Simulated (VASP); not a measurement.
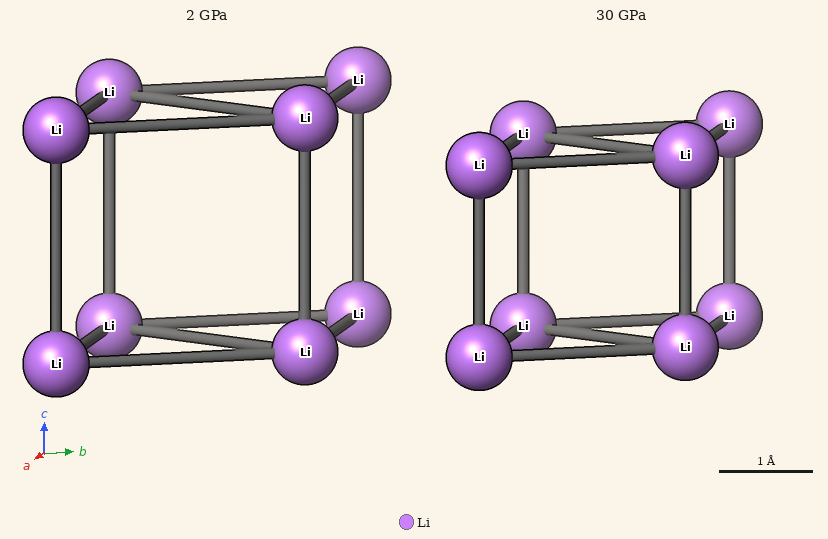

A crystal of Li (a generated structure, set up in P6/mmm), relaxed (cell and atoms) at several target pressures. The picture shows the first and the last member. Style: ball-and-stick. Shown: the cell of the calculation, slightly off an axis.

Computed with VASP 6.6.1: PBE, VASP PAW PBE potentials, recommended. Settings: plane-wave cutoff 600 eV; k-point mesh 10 × 10 × 10; occupations fermi-dirac; smearing width 0.05 eV; no spin polarisation.

```tsv
pressure (GPa)	volume (Å³/atom)	a (Å)	c (Å)
2	17.582	2.823	2.547
5	?	?	?
10	13.504	2.589	2.326
20	11.258	2.440	2.184
30	9.913	2.339	2.092
```

Question: Fill in the missing row.

Answer: A parabola through three neighbouring rows (2, 10, 20) gives, with Lagrange weights, (0.5208)(17.582) + (0.5625)(13.504) + (−0.0833)(11.258) = 15.815 Å³/atom. The calculation gives 15.506 Å³/atom (a = 2.708 Å, c = 2.442 Å). The estimate is 0.309 Å³/atom too high. From the first member to the last: Li–Li 2.823 → 2.339 Å, Li–Li 2.547 → 2.092 Å.

The whole series:

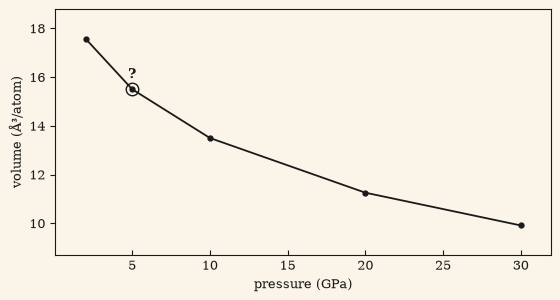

Cost: 5 timed runs behind this (PBE cell relaxation) took 11 to 13 s of wall time each (median 12 s), on one MPI rank of Intel Xeon 6975P-C (Granite Rapids). Launch command: `mpirun -np 1 vasp_std > vasp.out`. The hosts were shared, so the times are rough.
